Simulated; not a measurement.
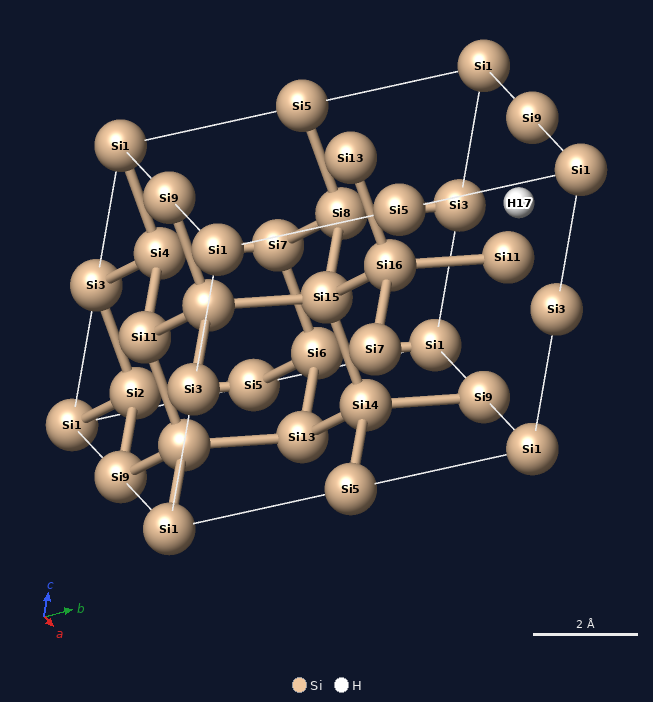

Fig. 1: The structure as given in the input (ball-and-stick view of the cell of the calculation, seen slightly off an axis; atoms are numbered from 1 in the order of the input).

**Run report: Si$_{16}$H, geometry relaxation (part 1 of 3)**

System: Si$_{16}$H (defect cell, 17 atoms in the cell).
Method: DFT PBEsol, scalar-relativistic, plane waves, PAW, spin-polarised.

It belongs to a series of runs on one base structure; here: end point A relaxed. Figures and captions count atoms from 1; the log counts them from 0 in places.

What the program printed:
```
Engine: dft, aarch64-unknown-linux-gnu
Pseudopotentials: kind: paw
Pseudopotential: Si, paw, valence charge 4, recommended cutoff 420 eV (normal), Si.paw
Pseudopotential: H, paw, valence charge 1, recommended cutoff 420 eV (normal), H.paw
Functional definition: PBEsol
  exchange = pbesol_x
  correlation = pbesol_c
Crystal: 17 atoms, lattice volume = 320.206 Å³
Basis set: ecut = 420 eV, 6231 PW (Γ), exchange–correlation on 108×108×108 points (8 copies of the dense FFT grid, shifted against one another)
Bands: 50, of which v1, the nominal top of the filled ones, is band 33 counted from 1 (32 counted from 0)
Symmetry: 1 space group operations
Space group: P1 (ITA 1), of the structure as read, at distance tolerance 6.8e-5 Å
Magnetic group: BNS 1.1 (UNI 1), of the structure as read, at distance tolerance 6.8e-5 Å
k-points: 8
Non-local potential: Si, projectors of the file, l = 0: 2, l = 1: 2, l = 2: 2
Non-local potential: H, projectors of the file, l = 0: 2, l = 1: 1
PAW form: soft (Blöchl's): semilocal exchange-correlation on the pseudo side does not see the compensation charge
PAW frozen core: Si, regenerated for the run's functional, and the local potential with it (the file was generated under x = pbe(κ = 0.804, μ = 0.2195149727645171), c = pbe(β = 0.06672455060314922))
PAW one-centre angular grid: Si, 110 points (default); XC on 64 Gauss nodes
PAW one-centre angular grid: H, 110 points (default); XC on 64 Gauss nodes
Starting moments: Σ|m| = 1 μB on 1 of 17 sites
Initial wavefunctions: pseudopotential atomic-orbital guess
Functional: x = pbesol(κ = 0.804, μ = 0.12345679012345678), c = pbesol(β = 0.046)
SCF iter   1: F=—  HF=-9958.001959 eV  |F-HF|=—  |Δ(HF+E_count)|=         —  Δρ=2.40e-2 (↑2.40e-2 ↓2.35e-2)  dr2=6.35e0  dr2_m=3.97e-2  M=0.899 μB ∫|m|=0.907 μB  β_m=0.30  ethr=3.10e-3  ⟨swp⟩=10.8  Hψ=4425  notcnv=0  defer=10
preconditioner: auto → Resta (q_TF=auto, 2.092 Å⁻¹)  ε∞=5.2  [insulator: Δε(μ)=0.432 eV  Ē_g=8.150 eV  σ=0.050 eV  W_gap=0.80  n_scr=58 (ndim 8)  ℏωp=16.7 eV  f_vac=0.000  D(μ)=5.26/eV (n_scr^D=26)  ε∞_Penn≈5.2]
spin=Collinear: Resta preconditioning applied to the charge; magnetization (m = ρ↑ − ρ↓) channel mixes plain (no charge-response kernel on spin).
SCF iter   2: F=—  HF=-9957.258255 eV  |F-HF|=—  |Δ(HF+E_count)|=   7.44e-1  Δρ=1.79e-2 (↑1.79e-2 ↓1.75e-2)  dr2=3.59e0  dr2_m=2.70e-2  M=0.913 μB ∫|m|=0.923 μB  β_m=0.30  ethr=3.10e-3  ⟨swp⟩=1.8  Hψ=965  notcnv=0  defer=19
SCF iter   3: F=—  HF=-9956.340311 eV  |F-HF|=—  |Δ(HF+E_count)|=   9.18e-1  Δρ=8.22e-3 (↑3.17e-3 ↓8.22e-3)  dr2=2.89e-1  dr2_m=7.17e-2  M=0.424 μB ∫|m|=0.491 μB  β_m=0.30  ethr=3.10e-3  ⟨swp⟩=3.3  Hψ=1340  notcnv=0  defer=19
SCF iter   4: F=—  HF=-9956.430646 eV  |F-HF|=—  |Δ(HF+E_count)|=   9.03e-2  Δρ=6.69e-3 (↑2.25e-3 ↓6.69e-3)  dr2=2.17e-1  dr2_m=4.51e-2  M=0.417 μB ∫|m|=0.468 μB  β_m=0.30  ethr=4.45e-4  ⟨swp⟩=2.2  Hψ=948  notcnv=0  defer=150
SCF iter   5: F=—  HF=-9956.629927 eV  |F-HF|=—  |Δ(HF+E_count)|=   1.99e-1  Δρ=7.60e-3 (↑7.60e-3 ↓4.74e-3)  dr2=9.00e-1  dr2_m=8.25e-3  M=0.915 μB ∫|m|=0.920 μB  β_m=1.00  ethr=3.34e-4  ⟨swp⟩=3.3  Hψ=1611  notcnv=0  defer=150
SCF iter   6: F=—  HF=-9956.474669 eV  |F-HF|=—  |Δ(HF+E_count)|=   1.55e-1  Δρ=3.35e-3 (↑1.93e-3 ↓3.35e-3)  dr2=2.95e-2  dr2_m=1.79e-2  M=0.454 μB ∫|m|=0.489 μB  β_m=0.30  ethr=3.34e-4  ⟨swp⟩=3.2  Hψ=1432  notcnv=0  defer=150
SCF iter   7: F=—  HF=-9956.493139 eV  |F-HF|=—  |Δ(HF+E_count)|=   1.85e-2  Δρ=2.45e-3 (↑2.45e-3 ↓1.67e-3)  dr2=2.74e-3  dr2_m=1.21e-2  M=0.447 μB ∫|m|=0.478 μB  β_m=0.30  ethr=4.54e-5  ⟨swp⟩=2.1  Hψ=1206  notcnv=0  defer=150
SCF iter   8: F=—  HF=-9956.502855 eV  |F-HF|=—  |Δ(HF+E_count)|=   9.72e-3  Δρ=1.69e-3 (↑1.38e-3 ↓1.69e-3)  dr2=1.34e-3  dr2_m=6.86e-3  M=0.439 μB ∫|m|=0.467 μB  β_m=0.30  ethr=4.22e-6  ⟨swp⟩=2.3  Hψ=1206  notcnv=0  defer=150
Mixer restart at iter 8: flushing history
spin-set hold released at iteration 8 (site moments contracting): the magnetisation degrees of freedom join the quasi-Newton model from the next iteration; the mixer history was flushed
SCF iter   9: F=—  HF=-9956.508772 eV  |F-HF|=—  |Δ(HF+E_count)|=   5.92e-3  Δρ=1.31e-3 (↑1.12e-3 ↓1.31e-3)  dr2=6.13e-4  dr2_m=4.30e-3  M=0.434 μB ∫|m|=0.460 μB  β_m=0.62  ethr=2.06e-6  ⟨swp⟩=2.0  Hψ=1032  notcnv=0  defer=150
SCF iter  10: F=—  HF=-9956.517935 eV  |F-HF|=—  |Δ(HF+E_count)|=   9.16e-3  Δρ=1.93e-4 (↑1.93e-4 ↓1.60e-4)  dr2=1.08e-5  dr2_m=8.88e-5  M=0.416 μB ∫|m|=0.434 μB  β_m=0.79  ethr=9.42e-7  ⟨swp⟩=3.7  Hψ=1504  notcnv=0  defer=150
SCF iter  11: F=—  HF=-9956.518103 eV  |F-HF|=—  |Δ(HF+E_count)|=   1.68e-4  Δρ=2.57e-5 (↑2.44e-5 ↓2.57e-5)  dr2=2.54e-6  dr2_m=1.61e-6  M=0.414 μB ∫|m|=0.428 μB  β_m=0.90  ethr=1.66e-8  ⟨swp⟩=12.1  Hψ=6464  notcnv=0
iter 12 did not close the SCF: its close was put off for a magnetic moment that had not settled (scf_convergence_deferred on its scf_iter line)
SCF iter  12: F=-9956.518107 eV  HF=-9956.518107 eV  |F-HF|=1.03e-7  |Δ(HF+E_count)|=   3.90e-6  Δρ=7.98e-6 (↑6.50e-6 ↓7.98e-6)  dr2=4.88e-7  dr2_m=6.51e-8  M=0.414 μB ∫|m|=0.428 μB  β_m=0.86  ethr=3.91e-9  ⟨swp⟩=8.0  Hψ=5152  notcnv=0
SCF iter  13: F=-9956.518107 eV  HF=-9956.518107 eV  |F-HF|=3.41e-9  |Δ(HF+E_count)|=   1.29e-7  Δρ=1.76e-6 (↑8.66e-7 ↓1.76e-6)  dr2=1.33e-8  dr2_m=3.50e-9  M=0.414 μB ∫|m|=0.428 μB  ethr=7.51e-10  ⟨swp⟩=6.9  Hψ=4547  notcnv=0
SCF 1 converged in 13 iterations: F = -9956.518107 eV  dr2 = 1.33e-8
  greatest PAW one-centre occupation: 0.642 electrons in one spin orbital (limit 2), on the Si atom at site 1 (counted from 0), in its partial waves of l = 0
relax step   1: F+E_penalty+E_count = -9956.51810704 eV  Δ(F+E_penalty+E_count) = +0.000e0 eV  max|allowed force component| = 3.082e-1 eV/Å  Δτ_max = 0.0000 Å  (13 SCF iters, dr2 threshold 2.25e-5 eV, accepted)
Initial density: handed on by an earlier stage of this run
Starting moments: Σ|m| = 1 μB on 1 of 17 sites; this step starts from the density that it was given
Initial wavefunctions: those handed on with the density
iter 1 solved again at ethr=9.28e-6 eV; its pass at ethr=3.10e-3 eV (dr2=6.03e-3 eV) is discarded
SCF iter   1: F=—  HF=-9956.556075 eV  |F-HF|=—  |Δ(HF+E_count)|=         —  Δρ=7.27e-4 (↑6.76e-4 ↓7.27e-4)  dr2=7.09e-3  dr2_m=2.20e-4  M=0.404 μB ∫|m|=0.419 μB  β_m=0.30  ethr=9.28e-6  ⟨swp⟩=2.8  Hψ=2615  notcnv=0  defer=150
preconditioner: auto → Resta (q_TF=auto, 2.092 Å⁻¹)  ε∞=5.4  [insulator: Δε(μ)=0.193 eV  Ē_g=7.976 eV  σ=0.050 eV  W_gap=0.78  n_scr=58 (ndim 8)  ℏωp=16.7 eV  f_vac=0.000  D(μ)=5.62/eV (n_scr^D=26)  ε∞_Penn≈5.4]
spin=Collinear: Resta preconditioning applied to the charge; magnetization (m = ρ↑ − ρ↓) channel mixes plain (no charge-response kernel on spin).
SCF iter   2: F=—  HF=-9956.555354 eV  |F-HF|=—  |Δ(HF+E_count)|=   7.21e-4  Δρ=4.98e-4 (↑4.64e-4 ↓4.98e-4)  dr2=2.44e-3  dr2_m=1.24e-4  M=0.404 μB ∫|m|=0.419 μB  β_m=0.54  ethr=9.28e-6  ⟨swp⟩=1.6  Hψ=667  notcnv=0  defer=150
SCF iter   3: F=—  HF=-9956.555094 eV  |F-HF|=—  |Δ(HF+E_count)|=   2.60e-4  Δρ=1.34e-4 (↑1.14e-4 ↓1.34e-4)  dr2=1.16e-4  dr2_m=1.17e-5  M=0.402 μB ∫|m|=0.416 μB  β_m=0.69  ethr=3.75e-6  ⟨swp⟩=2.0  Hψ=961  notcnv=0  defer=150
SCF iter   4: F=—  HF=-9956.555120 eV  |F-HF|=—  |Δ(HF+E_count)|=   2.54e-5  Δρ=1.96e-5 (↑1.96e-5 ↓1.86e-5)  dr2=1.16e-5  dr2_m=4.12e-7  M=0.401 μB ∫|m|=0.415 μB  β_m=0.80  ethr=1.78e-7  ⟨swp⟩=2.0  Hψ=1038  notcnv=0  defer=150
iter 5 did not close the SCF: its close was put off for a magnetic moment that had not settled (scf_convergence_deferred on its scf_iter line)
SCF iter   5: F=-9956.555119 eV  HF=-9956.555119 eV  |F-HF|=1.37e-7  |Δ(HF+E_count)|=   3.64e-7  Δρ=6.98e-6 (↑5.28e-6 ↓6.98e-6)  dr2=5.75e-7  dr2_m=6.00e-8  M=0.400 μB ∫|m|=0.414 μB  β_m=0.90  ethr=9.13e-9  ⟨swp⟩=9.4  Hψ=4832  notcnv=0
SCF iter   6: F=-9956.555119 eV  HF=-9956.555119 eV  |F-HF|=5.74e-8  |Δ(HF+E_count)|=   1.49e-7  Δρ=1.70e-6 (↑1.70e-6 ↓1.47e-6)  dr2=7.79e-8  dr2_m=1.93e-9  M=0.400 μB ∫|m|=0.414 μB  ethr=8.84e-10  ⟨swp⟩=6.8  Hψ=4592  notcnv=0
SCF 2 converged in 6 iterations: F = -9956.555119 eV  dr2 = 7.79e-8
  greatest PAW one-centre occupation: 0.640 electrons in one spin orbital (limit 2), on the Si atom at site 1 (counted from 0), in its partial waves of l = 0
[...]
relax step   2: F+E_penalty+E_count = -9956.55511932 eV  Δ(F+E_penalty+E_count) = -3.701e-2 eV  max|allowed force component| = 7.666e-2 eV/Å  Δτ_max = 0.0309 Å  (6 SCF iters, dr2 threshold 5.93e-6 eV, accepted)
preconditioner: auto → Resta (q_TF=auto, 2.092 Å⁻¹)  ε∞=5.4  [insulator: Δε(μ)=0.189 eV  Ē_g=7.978 eV  σ=0.050 eV  W_gap=0.78  n_scr=58 (ndim 8)  ℏωp=16.7 eV  f_vac=0.000  D(μ)=5.73/eV (n_scr^D=26)  ε∞_Penn≈5.4]
spin=Collinear: Resta preconditioning applied to the charge; magnetization (m = ρ↑ − ρ↓) channel mixes plain (no charge-response kernel on spin).
relax step   3: F+E_penalty+E_count = -9956.55753624 eV  Δ(F+E_penalty+E_count) = -2.417e-3 eV  max|allowed force component| = 9.308e-3 eV/Å  Δτ_max = 0.0128 Å  (7 SCF iters, accepted)
preconditioner: auto → Resta (q_TF=auto, 2.092 Å⁻¹)  ε∞=5.4  [insulator: Δε(μ)=0.183 eV  Ē_g=7.978 eV  σ=0.050 eV  W_gap=0.77  n_scr=58 (ndim 8)  ℏωp=16.7 eV  f_vac=0.000  D(μ)=5.72/eV (n_scr^D=26)  ε∞_Penn≈5.4]
spin=Collinear: Resta preconditioning applied to the charge; magnetization (m = ρ↑ − ρ↓) channel mixes plain (no charge-response kernel on spin).
relax step   4: F+E_penalty+E_count = -9956.55760272 eV  Δ(F+E_penalty+E_count) = -6.648e-5 eV  max|allowed force component| = 8.383e-3 eV/Å  Δτ_max = 0.0028 Å  (5 SCF iters, accepted)
preconditioner: auto → Kerker (q_TF=auto, 2.092 Å⁻¹)  [metal: Δε(μ)=0.023 eV  Ē_g=7.975 eV  σ=0.050 eV  W_gap=0.24  n_scr=58 (ndim 8)  ℏωp=16.7 eV  f_vac=0.000  D(μ)=3.95/eV (n_scr^D=14)]
spin=Collinear: Kerker preconditioning applied to the charge; magnetization (m = ρ↑ − ρ↓) channel mixes plain (no charge-response kernel on spin).
relax step   5: F+E_penalty+E_count = -9956.57366268 eV  Δ(F+E_penalty+E_count) = -1.606e-2 eV  max|allowed force component| = 2.297e-1 eV/Å  Δτ_max = 0.1952 Å  (9 SCF iters, accepted)
preconditioner: auto → Kerker (q_TF=auto, 2.092 Å⁻¹)  [metal: Δε(μ)=0.016 eV  Ē_g=7.985 eV  σ=0.050 eV  W_gap=0.18  n_scr=58 (ndim 8)  ℏωp=16.7 eV  f_vac=0.000  D(μ)=7.31/eV (n_scr^D=58)]
spin=Collinear: Kerker preconditioning applied to the charge; magnetization (m = ρ↑ − ρ↓) channel mixes plain (no charge-response kernel on spin).
  greatest PAW one-centre occupation: 0.647 electrons in one spin orbital (limit 2), on the Si atom at site 1 (counted from 0), in its partial waves of l = 0
relax step   6: F+E_penalty+E_count = -9956.61248807 eV  Δ(F+E_penalty+E_count) = -3.883e-2 eV  max|allowed force component| = 2.773e-1 eV/Å  Δτ_max = 0.1923 Å  (9 SCF iters, dr2 threshold 4.28e-5 eV, accepted)
preconditioner: auto → Kerker (q_TF=auto, 2.092 Å⁻¹)  [metal: Δε(μ)=0.032 eV  Ē_g=7.981 eV  σ=0.050 eV  W_gap=0.34  n_scr=58 (ndim 8)  ℏωp=16.7 eV  f_vac=0.000  D(μ)=7.52/eV (n_scr^D=58)]
spin=Collinear: Kerker preconditioning applied to the charge; magnetization (m = ρ↑ − ρ↓) channel mixes plain (no charge-response kernel on spin).
  greatest PAW one-centre occupation: 0.648 electrons in one spin orbital (limit 2), on the Si atom at site 1 (counted from 0), in its partial waves of l = 0
relax step   7: F+E_penalty+E_count = -9956.62959032 eV  Δ(F+E_penalty+E_count) = -1.710e-2 eV  max|allowed force component| = 1.978e-1 eV/Å  Δτ_max = 0.1137 Å  (6 SCF iters, dr2 threshold 7.69e-5 eV, accepted)
preconditioner: auto → Kerker (q_TF=auto, 2.092 Å⁻¹)  [metal: Δε(μ)=0.017 eV  Ē_g=7.988 eV  σ=0.050 eV  W_gap=0.19  n_scr=58 (ndim 8)  ℏωp=16.7 eV  f_vac=0.000  D(μ)=8.00/eV (n_scr^D=58)]
spin=Collinear: Kerker preconditioning applied to the charge; magnetization (m = ρ↑ − ρ↓) channel mixes plain (no charge-response kernel on spin).
  greatest PAW one-centre occupation: 0.650 electrons in one spin orbital (limit 2), on the Si atom at site 1 (counted from 0), in its partial waves of l = 0
relax step   8: F+E_penalty+E_count = -9956.64043479 eV  Δ(F+E_penalty+E_count) = -1.084e-2 eV  max|allowed force component| = 6.999e-2 eV/Å  Δτ_max = 0.0444 Å  (6 SCF iters, dr2 threshold 1.99e-5 eV, accepted)
preconditioner: auto → Resta (q_TF=auto, 2.092 Å⁻¹)  ε∞=5.4  [insulator: Δε(μ)=0.094 eV  Ē_g=7.987 eV  σ=0.050 eV  W_gap=0.81  n_scr=58 (ndim 8)  ℏωp=16.7 eV  f_vac=0.000  D(μ)=3.56/eV (n_scr^D=14)  ε∞_Penn≈5.4]
spin=Collinear: Resta preconditioning applied to the charge; magnetization (m = ρ↑ − ρ↓) channel mixes plain (no charge-response kernel on spin).
  greatest PAW one-centre occupation: 0.654 electrons in one spin orbital (limit 2), on the Si atom at site 1 (counted from 0), in its partial waves of l = 0
relax step   9: F+E_penalty+E_count = -9956.64389858 eV  Δ(F+E_penalty+E_count) = -3.464e-3 eV  max|allowed force component| = 9.102e-2 eV/Å  Δτ_max = 0.0511 Å  (8 SCF iters, accepted)
preconditioner: auto → Resta (q_TF=auto, 2.092 Å⁻¹)  ε∞=5.4  [insulator: Δε(μ)=0.092 eV  Ē_g=7.983 eV  σ=0.050 eV  W_gap=0.80  n_scr=58 (ndim 8)  ℏωp=16.7 eV  f_vac=0.000  D(μ)=3.81/eV (n_scr^D=14)  ε∞_Penn≈5.4]
spin=Collinear: Resta preconditioning applied to the charge; magnetization (m = ρ↑ − ρ↓) channel mixes plain (no charge-response kernel on spin).
  greatest PAW one-centre occupation: 0.653 electrons in one spin orbital (limit 2), on the Si atom at site 1 (counted from 0), in its partial waves of l = 0
relax step  10: F+E_penalty+E_count = -9956.64646592 eV  Δ(F+E_penalty+E_count) = -2.567e-3 eV  max|allowed force component| = 2.183e-2 eV/Å  Δτ_max = 0.0177 Å  (6 SCF iters, dr2 threshold 1.04e-6 eV, accepted)
preconditioner: auto → Resta (q_TF=auto, 2.092 Å⁻¹)  ε∞=5.4  [insulator: Δε(μ)=0.090 eV  Ē_g=7.983 eV  σ=0.050 eV  W_gap=0.79  n_scr=58 (ndim 8)  ℏωp=16.7 eV  f_vac=0.000  D(μ)=4.11/eV (n_scr^D=14)  ε∞_Penn≈5.4]
spin=Collinear: Resta preconditioning applied to the charge; magnetization (m = ρ↑ − ρ↓) channel mixes plain (no charge-response kernel on spin).
relax step  11: F+E_penalty+E_count = -9956.64646592 eV  Δ(F+E_penalty+E_count) = -1.253e-9 eV  max|allowed force component| = 2.184e-2 eV/Å  Δτ_max = 0.0000 Å  (3 SCF iters, accepted)
```

Run time: the PBEsol relaxation behind this (17 atoms in its input) took 1.7 min (wall time) on 2 threads of Arm Neoverse V1, with a peak memory of 0.75 GiB. Launch command: `dft run input.yaml --threads 2 --pin off --max-ram 5120MiB --backend cpu --events-out ev --progress --plain --runs-dir out`. The host was shared with other jobs. The program was a development build.
